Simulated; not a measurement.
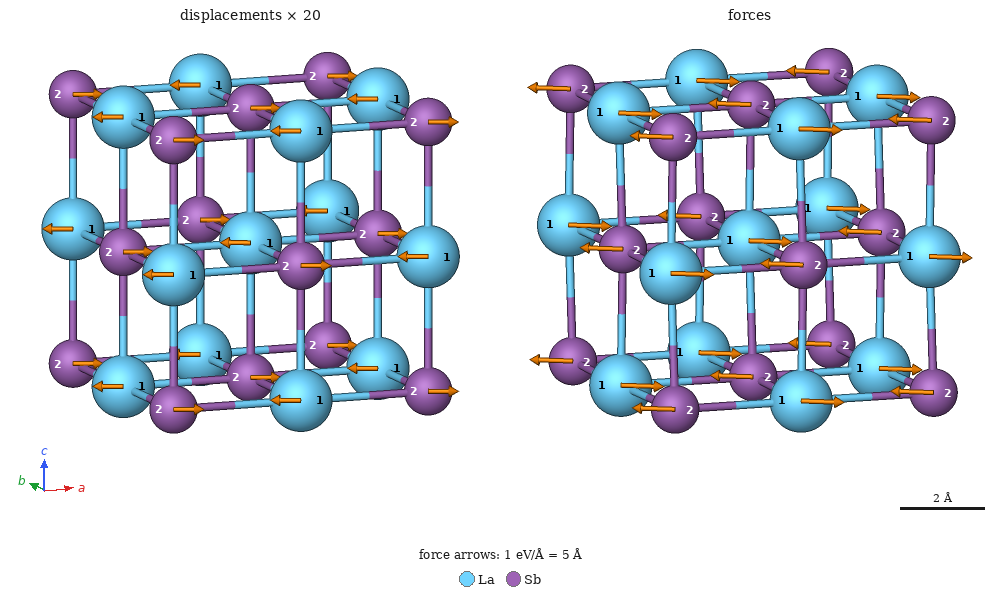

Left: a crystal of LaSb (built on the rocksalt type), with orange arrows for the displacements applied to it (without the part that the change of the cell carries along). Right: the displaced structure with the computed forces. Besides, the cell is strained by +2.2 % along [1 −1 −1], +0.8 % along [2 1 1], none along the third axis (volume +3.0 %). Style: ball-and-stick. Shown: the conventional cell (4 times the calculation's cell), slightly off an axis. Lengths and directions refer to the drawn axes.

Method: DFT r2SCAN, scalar-relativistic, plane waves, PAW. (plane-wave cutoff 500 eV; k-point mesh 10 × 10 × 10; occupations gaussian; smearing width 0.05 eV; no spin polarisation)

**Where do the forces point?**

Atoms are displaced by 0.04 Å relative to the cell: La1 0.04 Å along [−2 1 0], Sb2 0.04 Å along [2 −1 0]. No relaxation follows. It costs 10.3 meV per atom. Pressure: 0.1 GPa before, −1.4 GPa after. The principal stresses (compression positive) are −0.9 GPa roughly along [0 2 −1], −1.4 GPa along [3 1 2], −2.0 GPa along [3 −2 −3]. The largest forces, 0.21 eV/Å, act on La1 and Sb2; on La1 it points along [3 −2 0]. The forces point straight back along the displacements (cosine −1.00). Both are metals. Near-neighbour distances before and after: La–Sb 3.280 → 3.259 to 3.390 Å. The space group (tolerance 0.01 Å) goes from Fm-3m (No. 225) to P1 (No. 1).

Of two timed runs behind this (r2SCAN single point; inputs of 2 atoms), the shorter needed 2.8 s of wall time and the longer 49 s, on 2 threads of Intel Xeon Platinum 8488C (Sapphire Rapids). Launch command: `dft run input.yaml --threads 2 --pin off --max-ram 3072MiB --backend cpu --events-out ev --progress --plain --runs-dir out`. The hosts were shared, and the program was a development build.
